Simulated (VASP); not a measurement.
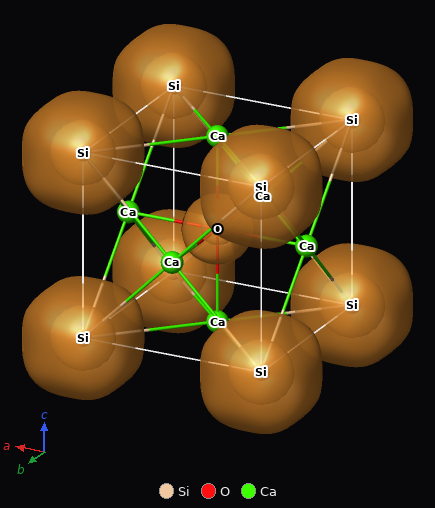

The picture shows: Ca3SiO. Isosurface of the electron localisation function at 0.75 (orange), seen at an oblique angle. Core shells and regions of very low density are left out. Sticks mark near contacts.

Space group Pm-3m; a generated structure, not necessarily the stable one; computed pressure about −3 GPa in this cell.

These are results of VASP 6.6.1, Kohn-Sham DFT of a periodic cell, PBE, VASP PAW PBE potentials, recommended, not measurements.

In a PAW calculation such maps are meaningful between the atoms, not at the nuclei.

Q: Identify the bonds, lone pairs and shells in this picture.

A: The surface consists of one region wrapped around O (its valence shell) and one region wrapped around Si (its valence shell), counted in one cell of 5 atoms. Any copies at cell faces, edges or corners count once. Along the contacts the grid gives the following. Ca–O (2.40 Å): the ELF peaks at about 0.85 in the valence shell of O, 0.6 Å from its nucleus, and drops to about 0.05 between the two atoms; an ionic contact with no shared pair. Ca–Si (3.39 Å): the ELF peaks at about 0.80 in the valence shell of Si, 1.1 Å from its nucleus, and drops to about 0.10 between the two atoms.

The PBE single point behind this (5 atoms in its input) needed 57 s (wall time) on one MPI rank of Intel Xeon Platinum 8488C (Sapphire Rapids). Launch command: `mpirun -np 1 vasp_std > vasp.out`. The host was shared with other jobs, which can slow a run.
